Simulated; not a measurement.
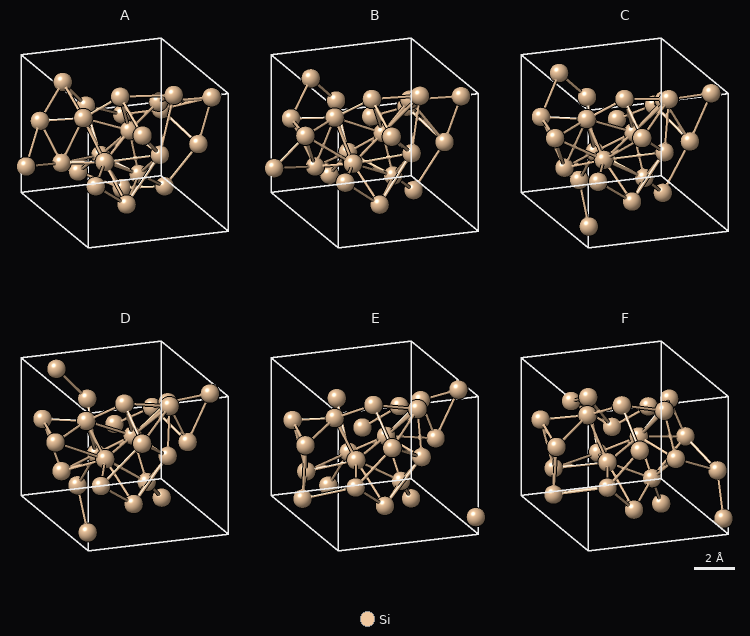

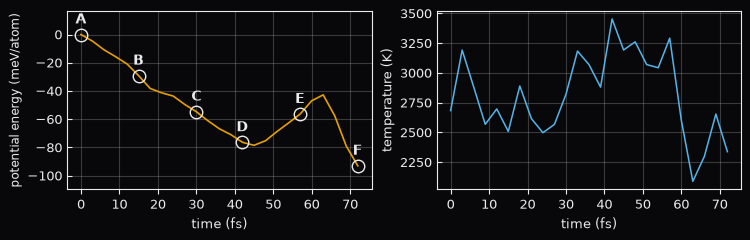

Molecular dynamics of an amorphous cell of composition Si (24 atoms in the cell), 72 fs long. Frames (A at 0 fs, B at 15 fs, C at 30 fs, D at 42 fs, E at 57 fs, F at 72 fs) and the history of the run. Style: ball-and-stick. Shown: the simulation cell, from a free direction. Atoms that leave the cell re-enter on the other side. Bonds to atoms that aren't drawn are left out.

Theory: DFT PBE, scalar-relativistic, plane waves, PAW. Set-up: plane-wave cutoff 320 eV; k-point mesh 1 × 1 × 1; Fermi-Dirac smearing 0.241 eV; volume 0.92 times that of the reference cell; set temperature 2800 K; time step 3 fs.

Describe the run.

Answer. Root-mean-square distances from the starting positions over the second half, with the common drift of all atoms taken out: Si 0.64 Å. That is already a fair part of the typical shortest distance between atoms in the first frame, about 2.3 Å and still growing, as in a liquid, though 72 fs is too short to measure diffusion. Bond changes: 5 Si–Si bonds form between 39 fs and 69 fs; 6 Si–Si bonds break between 45 fs and 60 fs. The mean temperature in the second half is 2865 K (standard deviation 414 K). The potential energy in the second half lies on average 67.3 meV per atom below the first frame. The mean pressure there is 5.2 GPa.

Limits of the set-up: the cutoff lies below the recommended one; the periodic images lie only 7.5 Å apart, so the values are limited by the cell's size.

The run took 18 s on 2 threads of Intel(R) Xeon(R) 6975P-C (Granite Rapids) (shared host), peak memory 0.49 GiB.
